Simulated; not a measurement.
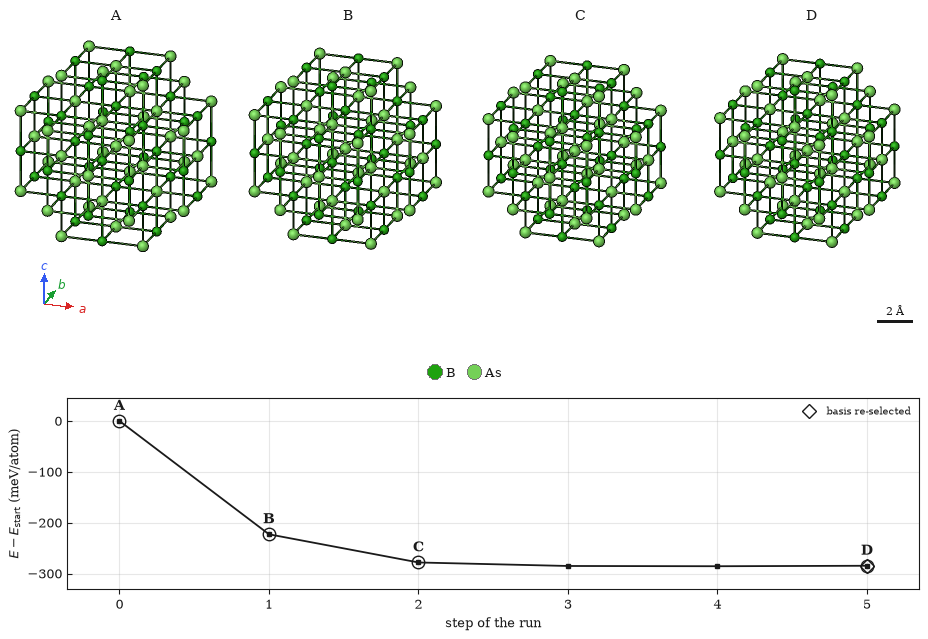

Frames of a relaxation of crystalline BAs (a generated structure, set up in Fm-3m) (coarse preliminary run), marked on the history of the run. The picture is a ball-and-stick view of the conventional cell (4 times the calculation's cell), seen from a free direction. Lengths and directions refer to the drawn axes.

These are results of an electronic-structure code, DFT PBE, scalar-relativistic, plane waves, PAW, not measurements.

Input file:
```yaml
crystal:
  lattice:
    - [0.0, 2.52304994, 2.52304994]
    - [2.52304994, 0.0, 2.52304994]
    - [2.52304994, 2.52304994, 0.0]
  atoms:
    - { symbol: B, position: [0.0, 0.0, 0.0] }
    - { symbol: As, position: [0.5, 0.5, 0.5] }
basis:
  ecutwfc: 420
kpoints:
  mp_grid: { grid: [6, 6, 6] }
hamiltonian:
  xc: pbe
scf:
  occupations: { method: gaussian, width: 0.1 }
  lower_state_search: "off"
output:
  forces: true
  stress: true
  eigenvalues: true
relax:
  adjacent_minimum: "off"
  f_tol: 0.04
  max_steps: 70
  cell: { stress_tol: 0.4 }
```

Launched with:
```bash
dft run input.yaml --threads 1 --pin off --max-ram 2048MiB --backend cpu --events-out ev --progress --plain --runs-dir out
```

Q: Describe the path.

A: No atom moves by more than 0.005 Å relative to the cell. The volume changes by −23.4 %, with a = b = c 5.046 → 4.616 Å (−8.5 %). Near-neighbour distances that change, for instance: As2–As2 3.568 → 3.264 Å, B1–As2 2.523 → 2.308 Å. The space group stays Fm-3m (No. 225). After 4 accepted moves (5 points after the start) the energy has fallen by 285 meV per atom. All forces vanish by symmetry, so only the cell relaxes. The pressure goes from −19.13 to −0.07 GPa. The SCF was repeated once at an unchanged geometry on a basis and grid sized afresh for the cell, which shifted the energy by 0.9 meV per atom at most. Energy changes below include the shifts from bases selected anew. From step 0 to 1: volume −13.9 %, energy −223 meV per atom. From step 1 to 2: volume −14.4 %, energy −55.4 meV per atom. From step 2 to 5: volume +3.9 %, energy −6.5 meV per atom.

```csv
step,"E − E(0), meV/atom","pressure, GPa","volume, Å³/atom",note
0,0.00,-19.13,16.061,
1,-222.71,-11.51,13.825,
2,-278.10,5.48,11.832,
3,-285.00,-1.18,12.409,
4,-285.49,0.01,12.295,
5,-284.57,-0.07,12.295,"same geometry, new basis"
```

The PBE cell relaxation behind this (2 atoms in its input) took 2.2 s (wall time) on one thread of Intel Xeon 6975P-C (Granite Rapids), with a peak memory of 0.31 GiB. The host was shared, so the time is rough. The program was a development build.
